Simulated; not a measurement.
# Run report: Ge, geometry relaxation

Ge (Im-3m, 1 atom in the cell), computed with DFT, PBE, PAW with the program's default frozen-core files, fully relativistic files with spin-orbit coupling.

The structure was built on a prototype by a generator; it need not be a known phase. It belongs to a series of runs on one base structure; here: bcc relaxed, PAW files. Figures and captions count atoms from 1; the log counts them from 0 in places.

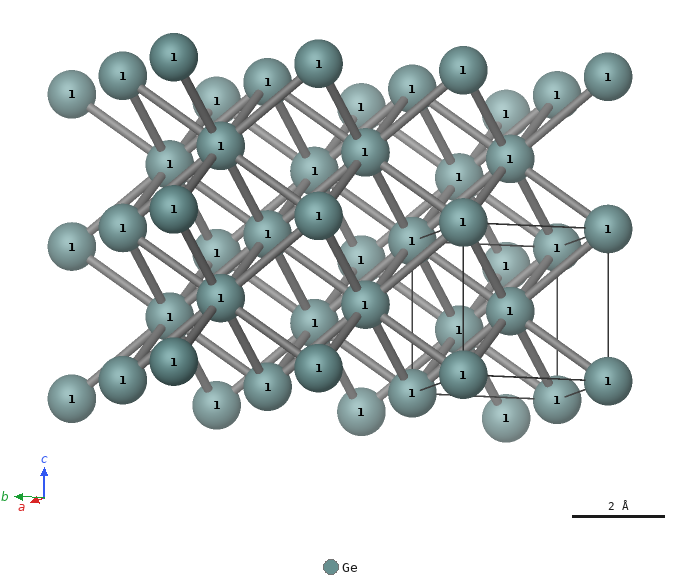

**Figure 1.** The structure as given in the input (ball-and-stick view of the cell 2 times as large as that of the calculation, set on its symmetry axes, repeated 2 × 3 × 2, seen at an oblique angle; atoms are numbered from 1 in the order of the input). Near neighbours in the crystal (not all of them lie inside the picture): Ge has 8 Ge at 2.91 Å.

## Input
```yaml
crystal:
  lattice:
    - [-1.6809877034, 1.6809877034, 1.6809877034]
    - [1.6809877034, -1.6809877034, 1.6809877034]
    - [1.6809877034, 1.6809877034, -1.6809877034]
  atoms:
    - { symbol: Ge, position: [0.0, 0.0, 0.0] }
kpoints:
  mp_grid: { grid: [17, 17, 17] }
scf:
  occupations: { method: fermi_dirac, width: 0.05 }
hamiltonian:
  xc: pbe
  pseudopotentials: { kind: paw_fr }
output:
  forces: true
  stress: true
relax:
  f_tol: 0.005
  max_steps: 40
  cell: {}
magnetization:
  noncollinear: true
  spin_orbit: true
```

Launched with:
```bash
dft run input.yaml --threads 2 --pin off --max-ram 6144MiB --backend cpu --events-out ev --progress --plain --runs-dir out
```

## Log
```
Engine: dft, aarch64-unknown-linux-gnu
Pseudopotentials: kind: paw_fr
Pseudopotential: Ge, paw_fr, valence charge 14, recommended cutoff 420 eV (normal), Ge.paw#standard-fr
Functional definition: PBE
  parameter kappa = 0.804
  parameter beta = 0.06672455060314922
  exchange = pbe_x(kappa = kappa, mu = beta*pi^2/3)
  correlation = pbe_c(beta = beta)
non-collinear run that drives no moment, with spin-orbit: no starting moment large enough to seed its density (crystal.atoms[].spin), no starting occupations that ask for one, no magnetisation constraint and no magnetic field, so the semilocal B_xc is pinned to zero
Crystal: 1 atoms, lattice volume = 19.000 Å³
Basis set: ecut = 420 eV, 369 PW (Γ), exchange–correlation on 40×40×40 points (8 copies of the dense FFT grid, shifted against one another)
Bands: 22, of which v1, the nominal top of the filled ones, is band 14 counted from 1 (13 counted from 0)
Symmetry: 48 space group operations + 48 with time reversal
Magnetic group: BNS 229.141 (UNI 1643), of the structure as read, at distance tolerance 2.7e-5 Å
k-points: 165 of 4913
Projection manifold: j_resolved (fully-relativistic pseudo-atomic orbitals)
Non-local potential: Ge, projectors of the file, l = 0: 2, l = 1: 4, l = 2: 6, l = 3: 2
PAW form: soft (Blöchl's): semilocal exchange-correlation on the pseudo side does not see the compensation charge
PAW one-centre angular grid: Ge, 590 points (default); XC on 64 Gauss nodes
Initial density: superposition of atomic densities (chi_scale 0.1, normalization cell)
Initial wavefunctions: pseudopotential atomic-orbital guess
Functional: x = pbe(κ = 0.804, μ = 0.2195149727645171), c = pbe(β = 0.06672455060314922)
SCF iter   1: F=—  HF=-4294.755478 eV  |F-HF|=—  |Δ(HF+E_count)|=         —  Δρ=1.29e-2  dr2=2.85e-2  dr2_m=0.00e0 (ungated)  ethr=3.10e-3  |M|=0.00e0 ∫|m|=0.00e0 μB  |m|>n=0.0e0 m-floor=0.0e0 τ_xc=0.0e0  β_m=0.30  ⟨swp⟩=7.1  Hψ=11681  notcnv=0  defer=18
preconditioner: auto → none  [metal: Δε(μ)=0.019 eV  Ē_g=26.723 eV  σ=0.050 eV  W_gap=0.10  n_scr=0 (ndim 8)  ℏωp=31.9 eV  f_vac=0.000  D(μ)=0.35/eV (n_scr^D=0)]
SCF iter   2: F=—  HF=-4294.749349 eV  |F-HF|=—  |Δ(HF+E_count)|=   6.13e-3  Δρ=8.65e-3  dr2=1.18e-2  dr2_m=0.00e0 (ungated)  ethr=2.04e-4  |M|=0.00e0 ∫|m|=0.00e0 μB  |m|>n=0.0e0 m-floor=0.0e0 τ_xc=0.0e0  β_m=0.55  ⟨swp⟩=2.0  Hψ=2879  notcnv=0  defer=466
SCF iter   3: F=—  HF=-4294.746870 eV  |F-HF|=—  |Δ(HF+E_count)|=   2.48e-3  Δρ=1.54e-3  dr2=1.47e-4  dr2_m=0.00e0 (ungated)  ethr=8.41e-5  |M|=0.00e0 ∫|m|=0.00e0 μB  |m|>n=0.0e0 m-floor=0.0e0 τ_xc=0.0e0  β_m=0.68  ⟨swp⟩=2.9  Hψ=3114  notcnv=0  defer=466
SCF iter   4: F=—  HF=-4294.746938 eV  |F-HF|=—  |Δ(HF+E_count)|=   6.72e-5  Δρ=3.30e-4  dr2=1.65e-5  dr2_m=0.00e0 (ungated)  ethr=1.05e-6  |M|=0.00e0 ∫|m|=0.00e0 μB  |m|>n=0.0e0 m-floor=0.0e0 τ_xc=0.0e0  β_m=0.71  ⟨swp⟩=2.0  Hψ=2728  notcnv=0  defer=466
SCF iter   5: F=—  HF=-4294.746912 eV  |F-HF|=—  |Δ(HF+E_count)|=   2.52e-5  Δρ=1.99e-4  dr2=2.33e-6  dr2_m=0.00e0 (ungated)  ethr=1.18e-7  |M|=0.00e0 ∫|m|=0.00e0 μB  |m|>n=0.0e0 m-floor=0.0e0 τ_xc=0.0e0  β_m=0.72  ⟨swp⟩=2.0  Hψ=2737  notcnv=0  defer=466
SCF iter   6: F=—  HF=-4294.746913 eV  |F-HF|=—  |Δ(HF+E_count)|=   9.10e-7  Δρ=1.30e-4  dr2=1.21e-6  dr2_m=0.00e0 (ungated)  ethr=1.66e-8  |M|=0.00e0 ∫|m|=0.00e0 μB  |m|>n=0.0e0 m-floor=0.0e0 τ_xc=0.0e0  β_m=0.86  ⟨swp⟩=1.7  Hψ=2177  notcnv=0  defer=466
SCF iter   7: F=-4294.746913 eV  HF=-4294.746913 eV  |F-HF|=2.09e-8  |Δ(HF+E_count)|=   2.92e-7  Δρ=2.17e-5  dr2=3.35e-8  dr2_m=0.00e0 (ungated)  ethr=7.14e-10  |M|=0.00e0 ∫|m|=0.00e0 μB  |m|>n=0.0e0 m-floor=0.0e0 τ_xc=0.0e0  ⟨swp⟩=3.0  Hψ=6353  notcnv=0
SCF 1 converged in 7 iterations: F = -4294.746913 eV  dr2 = 3.35e-8
  greatest PAW one-centre occupation: 0.998 electrons in one spin orbital (limit 2), on the Ge atom at site 0 (counted from 0), in its partial waves of l = 2
relax step   1: F+E_penalty+E_count = -4294.74691297 eV  Δ(F+E_penalty+E_count) = +0.000e0 eV  max|allowed force component| = 0.000e0 eV/Å  Δτ_max = 0.0000 Å  P = +0.486 GPa  Ω = 19.000 Å³  (7 SCF iters, dr2 threshold 1.00e-7 eV, accepted)
Crystal: 1 atoms, lattice volume = 19.184 Å³
Projection manifold: j_resolved (fully-relativistic pseudo-atomic orbitals)
Initial density: handed on by an earlier stage of this run
Initial wavefunctions: those handed on with the density
iter 1 solved again at ethr=1.57e-8 eV; its pass at ethr=3.10e-3 eV (dr2=2.20e-6 eV) is discarded
SCF iter   1: F=—  HF=-4294.747068 eV  |F-HF|=—  |Δ(HF+E_count)|=         —  Δρ=1.77e-4  dr2=3.56e-6  dr2_m=0.00e0 (ungated)  ethr=1.57e-8  |M|=0.00e0 ∫|m|=0.00e0 μB  |m|>n=0.0e0 m-floor=0.0e0 τ_xc=0.0e0  β_m=0.30  ⟨swp⟩=2.7  Hψ=9467  notcnv=0
preconditioner: auto → none  [metal: Δε(μ)=0.034 eV  Ē_g=27.004 eV  σ=0.050 eV  W_gap=0.17  n_scr=0 (ndim 8)  ℏωp=31.7 eV  f_vac=0.000  D(μ)=0.41/eV (n_scr^D=0)]
SCF iter   2: F=—  HF=-4294.747069 eV  |F-HF|=—  |Δ(HF+E_count)|=   3.02e-7  Δρ=1.25e-4  dr2=1.50e-6  dr2_m=0.00e0 (ungated)  ethr=1.57e-8  |M|=0.00e0 ∫|m|=0.00e0 μB  |m|>n=0.0e0 m-floor=0.0e0 τ_xc=0.0e0  β_m=0.56  ⟨swp⟩=2.0  Hψ=2431  notcnv=0
SCF iter   3: F=-4294.747069 eV  HF=-4294.747069 eV  |F-HF|=1.30e-8  |Δ(HF+E_count)|=   7.08e-7  Δρ=1.75e-5  dr2=3.01e-8  dr2_m=0.00e0 (ungated)  ethr=7.14e-10  |M|=0.00e0 ∫|m|=0.00e0 μB  |m|>n=0.0e0 m-floor=0.0e0 τ_xc=0.0e0  ⟨swp⟩=2.0  Hψ=6053  notcnv=0
SCF 2 converged in 3 iterations: F = -4294.747069 eV  dr2 = 3.01e-8
relax step   2: F+E_penalty+E_count = -4294.74706949 eV  Δ(F+E_penalty+E_count) = -1.565e-4 eV  max|allowed force component| = 0.000e0 eV/Å  Δτ_max = 0.0000 Å  P = -0.140 GPa  Ω = 19.184 Å³  energy of the carried Pulay correction = -3.834e-5 eV  (3 SCF iters, dr2 threshold 1.00e-7 eV, accepted)
Crystal: 1 atoms, lattice volume = 19.142 Å³
Projection manifold: j_resolved (fully-relativistic pseudo-atomic orbitals)
iter 1 solved again at ethr=3.41e-10 eV; its pass at ethr=3.10e-3 eV (dr2=4.78e-8 eV) is discarded
SCF iter   1: F=—  HF=-4294.747097 eV  |F-HF|=—  |Δ(HF+E_count)|=         —  Δρ=2.56e-5  dr2=7.40e-8  dr2_m=0.00e0 (ungated)  ethr=3.41e-10  |M|=0.00e0 ∫|m|=0.00e0 μB  |m|>n=0.0e0 m-floor=0.0e0 τ_xc=0.0e0  β_m=0.30  ⟨swp⟩=3.4  Hψ=9761  notcnv=0
preconditioner: auto → none  [metal: Δε(μ)=0.030 eV  Ē_g=27.013 eV  σ=0.050 eV  W_gap=0.14  n_scr=0 (ndim 8)  ℏωp=31.8 eV  f_vac=0.000  D(μ)=0.40/eV (n_scr^D=0)]
SCF iter   2: F=-4294.747096 eV  HF=-4294.747096 eV  |F-HF|=6.06e-9  |Δ(HF+E_count)|=   9.35e-9  Δρ=1.73e-5  dr2=3.25e-8  dr2_m=0.00e0 (ungated)  ethr=3.41e-10  |M|=0.00e0 ∫|m|=0.00e0 μB  |m|>n=0.0e0 m-floor=0.0e0 τ_xc=0.0e0  ⟨swp⟩=2.0  Hψ=5442  notcnv=0
SCF 3 converged in 2 iterations: F = -4294.747096 eV  dr2 = 3.25e-8
relax step   3: F+E_penalty+E_count = -4294.74709649 eV  Δ(F+E_penalty+E_count) = -2.700e-5 eV  max|allowed force component| = 0.000e0 eV/Å  Δτ_max = 0.0000 Å  P = -0.002 GPa  Ω = 19.142 Å³  energy of the carried Pulay correction = -2.972e-5 eV  (2 SCF iters, dr2 threshold 4.91e-8 eV, accepted)
Projection manifold: j_resolved (fully-relativistic pseudo-atomic orbitals)
Initial wavefunctions: pseudopotential atomic-orbital guess (no wavefunctions were taken with the density)
iter 1 solved again at ethr=2.73e-7 eV; its pass at ethr=3.10e-3 eV (dr2=3.83e-5 eV) is discarded
SCF iter   1: F=—  HF=-4294.747128 eV  |F-HF|=—  |Δ(HF+E_count)|=         —  Δρ=1.79e-5  dr2=3.13e-8  dr2_m=0.00e0 (ungated)  ethr=2.73e-7  |M|=0.00e0 ∫|m|=0.00e0 μB  |m|>n=0.0e0 m-floor=0.0e0 τ_xc=0.0e0  β_m=0.30  ⟨swp⟩=2.5  Hψ=15728  notcnv=0
eigensolver tolerance schedule: the retry pair's looser diagonalisation over-reported the residual by 1222.44 of it (diagonalisation noise at 0.12 of the residual, at the tolerance the schedule requests for it); recorded, not acted on — ethr = c·dr2/N_el stays at c = 1.0e-1
preconditioner: auto → none  [metal: Δε(μ)=0.029 eV  Ē_g=27.013 eV  σ=0.050 eV  W_gap=0.14  n_scr=0 (ndim 8)  ℏωp=31.8 eV  f_vac=0.000  D(μ)=0.40/eV (n_scr^D=0)]
SCF iter   2: F=—  HF=-4294.747128 eV  |F-HF|=—  |Δ(HF+E_count)|=   1.68e-7  Δρ=1.30e-5  dr2=1.36e-8  dr2_m=0.00e0 (ungated)  ethr=2.23e-10  |M|=0.00e0 ∫|m|=0.00e0 μB  |m|>n=0.0e0 m-floor=0.0e0 τ_xc=0.0e0  β_m=0.56  ⟨swp⟩=1.9  Hψ=2188  notcnv=0
SCF iter   3: F=—  HF=-4294.747128 eV  |F-HF|=—  |Δ(HF+E_count)|=   9.59e-9  Δρ=1.50e-6  dr2=2.36e-10  dr2_m=0.00e0 (ungated)  ethr=9.75e-11  |M|=0.00e0 ∫|m|=0.00e0 μB  |m|>n=0.0e0 m-floor=0.0e0 τ_xc=0.0e0  β_m=0.54  ⟨swp⟩=2.6  Hψ=2838  notcnv=0
SCF iter   4: F=—  HF=-4294.747128 eV  |F-HF|=—  |Δ(HF+E_count)|=  1.10e-10  Δρ=2.81e-7  dr2=1.72e-11  dr2_m=0.00e0 (ungated)  ethr=1.68e-12  |M|=0.00e0 ∫|m|=0.00e0 μB  |m|>n=0.0e0 m-floor=0.0e0 τ_xc=0.0e0  β_m=0.72  ⟨swp⟩=2.0  Hψ=2970  notcnv=0
SCF iter   5: F=-4294.747128 eV  HF=-4294.747128 eV  |F-HF|=0.00e0  |Δ(HF+E_count)|=  7.28e-12  Δρ=4.96e-8  dr2=2.75e-13  dr2_m=0.00e0 (ungated)  ethr=1.00e-12  |M|=0.00e0 ∫|m|=0.00e0 μB  |m|>n=0.0e0 m-floor=0.0e0 τ_xc=0.0e0  ⟨swp⟩=4.0  Hψ=5870  notcnv=0
SCF 4 converged in 5 iterations: F = -4294.747128 eV  dr2 = 2.75e-13
relax step   4: F+E_penalty+E_count = -4294.74712778 eV  Δ(F+E_penalty+E_count) = -3.129e-5 eV  max|allowed force component| = 0.000e0 eV/Å  Δτ_max = 0.0000 Å  P = -0.002 GPa  Ω = 19.142 Å³  stress off target by 1.85e-3 GPa  SCF on the basis re-selected at this cell (its energy is not comparable with the rows above)  (5 SCF iters)
```

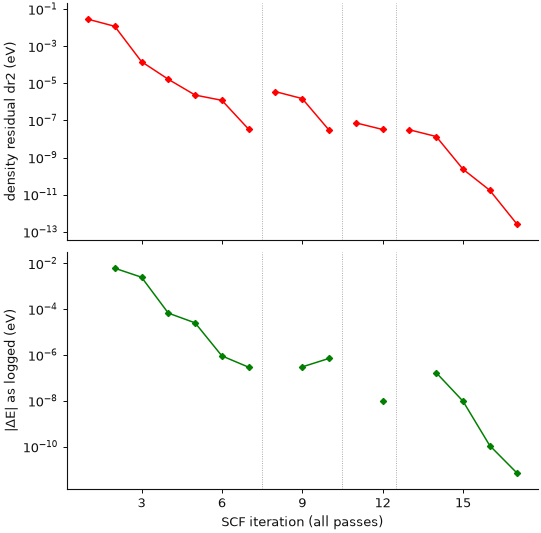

**Figure 2.** Convergence of the self-consistent field: density residual dr2 and size of the energy change against the SCF iteration. The dotted lines part the SCF passes of the relaxation: geometry steps, rejected trials and re-solves on a re-selected basis. The passes take 7, 3, 2 and 5 iterations.

```
basis re-selected at this cell: Δ(F+E_penalty+E_count) = -3.129e-5 eV, ΔP = -0.000 GPa vs the last step (what re-selecting the basis moved, of the pressure what is left beyond the Pulay correction that the steps carried, after the strain that the cell walked since its last selection, with what the two solves' SCF thresholds leave and, on support functions, any second-order correction that the steps lacked; it is no measure of the basis error at this ecutwfc). This SCF's stress stands 1.85e-3 GPa from its target on what of the cell is left free (relax.cell.stress_tol is 5.00e-2 GPa) and its largest allowed force component is 0.00e0 eV/Å (relax.f_tol is 5.00e-3 eV/Å): within both
SCF converged after 5 iterations
Magnetization: |M| = 0.0000 μB,  M = (+0.0000, +0.0000, +0.0000) μB
Absolute magnetization: 0.0000 μB (∫|m|)
  site 0: m = (+0.0000, +0.0000, +0.0000) μB, |m| = 0.0000 μB  (R = 1.20 Å)
Free energy (F): -4294.747128 eV
Harris-Foulkes:  -4294.747128 eV  (|F-HF|=0.00e0)
Internal energy: -4294.743775 eV  (E = F + TS)
E sigma→0 (E₀):  -4294.745451 eV
Entropy (-TS):   -0.003353 eV (-3.353 meV/atom)
Fermi energy:    10.887249 eV
--- Per-component energies (eV) ---
  E_band       = -115.864866
  E_kinetic    = 109.983221
  E_local      = -2138.013092  (includes V_loc(G=0)·N_el)
  E_nonlocal   = 415.196718
  E_hartree    = 933.804972
  E_xc         = -75.507794
  E_vxc        = -64.391046  (∫ρ·V_xc dr)
  E_paw        = -2016.461149  (= ΣΔE_a)
  E_vpaw       = -306.250788  (= ΣTr[D̂ρ^β])
  E_aug_tail   = 0.000207  (compensation charges beyond the density's cutoff)
  E_ewald      = -1523.746858
  E_smearing   = -0.003353  (= −TS)
  E_closure    = -0.000000  (closes the sum)
  Σ components = -4294.747128   (vs F -4294.747128, Δ=0.00e0)
--- Forces (eV/Å), atoms counted from 1 ---
  atom   1  Ge    -0.00000000     0.00000000    -0.00000000
  max |Σ_I F_I| component: 1.64e-32 eV/Å
--- Stress (GPa, compression-positive) ---
       -0.001846       0.000000       0.000000
       -0.000000      -0.001846       0.000000
        0.000000       0.000000      -0.001846
  P = ⅓ Tr σ = -0.0018 GPa (-0.018 kbar)
--- Relaxed structure (3 steps of the walk, 3 accepted, 1 SCFs on fresh bases) ---
  F+E_penalty+E_count = -4294.74712778 eV   max|allowed force component| = 0.000e0 eV/Å   (the final SCF, on the basis selected at the relaxed cell)
  cell:  # Å, volume = 19.1423 Å³
    - [-1.6851748631425159, 1.6851748631425159, 1.6851748631425159]
    - [1.6851748631425159, -1.6851748631425159, 1.6851748631425159]
    - [1.6851748631425159, 1.6851748631425159, -1.6851748631425159]
  atoms:
    - { symbol: Ge, position: [0.0, 0.0, 0.0] }
```

## Trajectory as extended XYZ (Å, eV, eV/Å), 4 frames, from step=1 to step=4
```
1
Lattice="-1.6810 1.6810 1.6810 1.6810 -1.6810 1.6810 1.6810 1.6810 -1.6810" Properties=species:S:1:pos:R:3:forces:R:3 step=1 energy=-4294.74691 pressure_GPa=0.49
Ge    0.0000    0.0000    0.0000    0.0000   0.0000   0.0000
1
Lattice="-1.6864 1.6864 1.6864 1.6864 -1.6864 1.6864 1.6864 1.6864 -1.6864" Properties=species:S:1:pos:R:3:forces:R:3 step=2 energy=-4294.74707 pressure_GPa=-0.14
Ge    0.0000    0.0000    0.0000    0.0000   0.0000   0.0000
1
Lattice="-1.6852 1.6852 1.6852 1.6852 -1.6852 1.6852 1.6852 1.6852 -1.6852" Properties=species:S:1:pos:R:3:forces:R:3 step=3 energy=-4294.74710 pressure_GPa=-0.00
Ge    0.0000    0.0000    0.0000    0.0000   0.0000   0.0000
1
Lattice="-1.6852 1.6852 1.6852 1.6852 -1.6852 1.6852 1.6852 1.6852 -1.6852" Properties=species:S:1:pos:R:3:forces:R:3 step=4 energy=-4294.74713 pressure_GPa=-0.00
Ge    0.0000    0.0000    0.0000    0.0000   0.0000   0.0000
```

## Key numbers

| quantity | value |
| --- | --- |
| outcome | converged |
| space group (tolerance 0.01 Å) | Im-3m (229) |
| electrons treated | 14 |
| free energy | −4294.7471 eV |
| Fermi energy | 10.887 eV |
| net moment of the cell | 0.00 μB |
| integrated absolute moment | 0.00 μB |
| pressure | 0.00 GPa |
| final volume | 19.14 Å³ |
| largest force (length of the vector) at the end | under 0.001 eV/Å |
| final cell | a = 2.919 Å, b = 2.919 Å, c = 2.919 Å, α = 109.47°, β = 109.47°, γ = 109.47° |
| hardware | 2 threads of Arm Neoverse V2, 24 GiB of memory available, shared host |
| wall time | 9.2 s (CPU time 18 s) |
| peak memory | 0.44 GiB |
